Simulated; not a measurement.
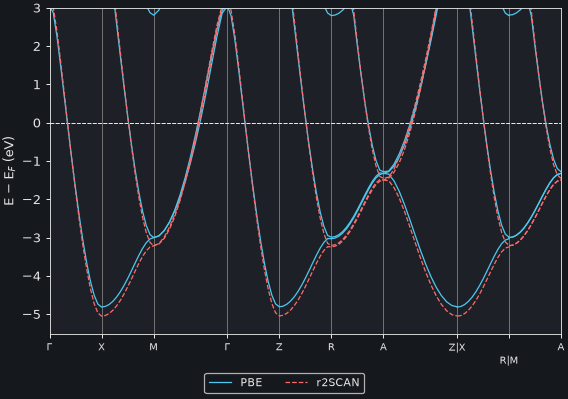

Band structures of Bi, space group P4/mmm, 1 atom in the cell, by two methods on the same cell. Each is counted from its own Fermi level.

### What changes from one method to the other?

Both give a metal. The 3 bands that come within 1 eV of the Fermi level differ by 0.19 eV on average and by 0.42 eV at most (between X and M).

Settings. PBE: DFT PBE, scalar-relativistic, plane waves, PAW, no spin polarisation, 18×18×16 k mesh, 420 eV cutoff, Gaussian smearing of 0.1 eV. r2SCAN: DFT r2SCAN, scalar-relativistic, plane waves, PAW, no spin polarisation, 18×18×16 k mesh, 500 eV cutoff, Gaussian smearing of 0.1 eV.

The structure is an invented one, so it need not be a known or stable phase. Spin-orbit coupling is left out, which matters for Bi.

Wall times: PBE single point, 35 s; r2SCAN single point, 68 s. They ran on one thread of Arm Neoverse V1. Each time covers all that its run computed. The hosts were shared with other jobs. The program was a development build.
